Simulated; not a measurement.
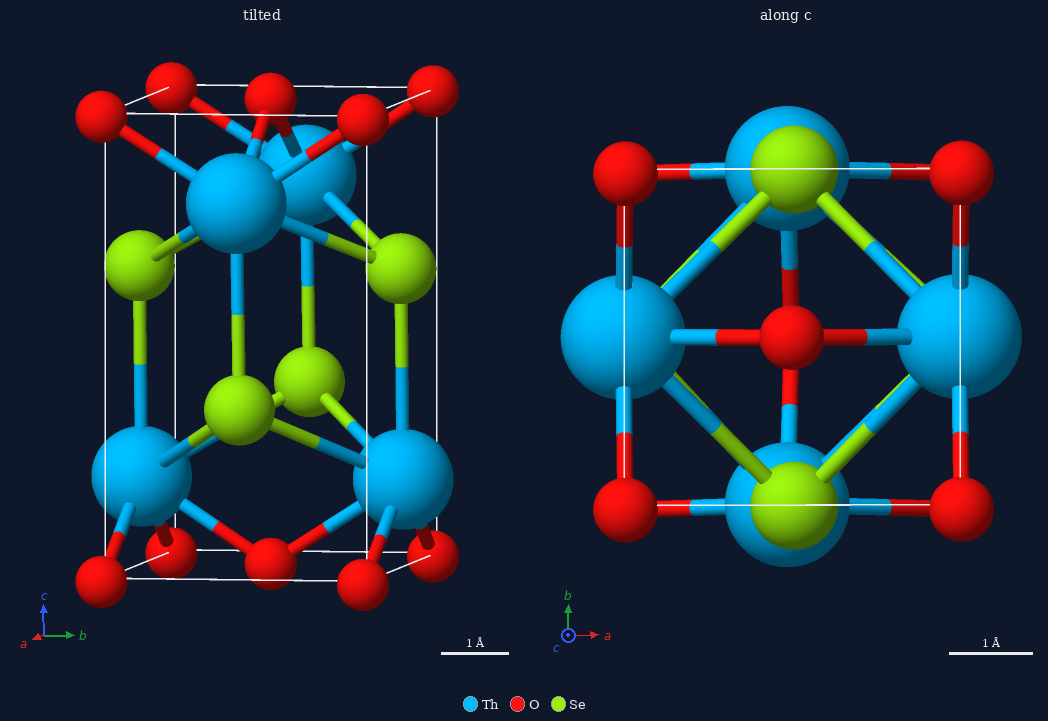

View slightly off an axis and along the c axis, drawn as a ball-and-stick model. The lines enclose the simulation cell; boundary atoms appear with their images.

The program read this input:
```yaml
crystal:
  lattice:
    - [4.0627089469, 0.0049447951, 0.0015095976]
    - [0.0049447951, 4.0646793687, 0.0346520125]
    - [0.002654984, 0.0609437504, 7.0188175625]
  atoms:
    - { symbol: Th, position: [0.4848293033, 0.0011575076, 0.1878906557] }
    - { symbol: Th, position: [-0.0032540326, 0.5000971328, 0.8087512806] }
    - { symbol: O, position: [0.0036513542, -0.0135114933, -0.007598231] }
    - { symbol: O, position: [0.4982461164, 0.4981582281, 0.0034811245] }
    - { symbol: Se, position: [0.5057827118, -0.0019618657, 0.6419493814] }
    - { symbol: Se, position: [0.0107445468, 0.5160604905, 0.3655257888] }
basis:
  ecutwfc: 420
  ecutrho_ratio: 4
kpoints:
  mp_grid: { grid: [8, 8, 4] }
hamiltonian:
  xc: pbe
scf:
  occupations: { method: gaussian, width: 0.05 }
output:
  forces: true
  stress: true
  eigenvalues: true
```
Run as:
```sh
dft run input.yaml --threads 4 --pin off --max-ram 6144MiB --backend cpu --events-out ev --progress --plain --runs-dir out
```

Results below were computed with DFT PBE, scalar-relativistic, plane waves, PAW; the settings were an energy cutoff of 420 eV, k-points on an 8×8×4 grid, Gaussian smearing of 0.05 eV, no spin polarisation.

**Is it conducting or gapped at this level?**

A semiconductor at this level, with a gap of 0.91 eV on the k-mesh (the true edges may lie between mesh points, so the gap can be somewhat smaller).

**What pressure does the calculation give for this cell?**

The computed pressure is -0.2 GPa (stretched: it would shrink). The stress isn't hydrostatic: its largest component is 1.5 GPa in size.

The cell started as a structure type known for this compound. The cell was then strained or its atoms displaced on purpose. It went into a calculation with the program.

Cost: a run of the PBE single point behind this (6 atoms in its input) took 15 s of wall time on 4 threads of Arm Neoverse V2, with a peak memory of 0.73 GiB. The host was shared, so the time is rough. The program was a development build.
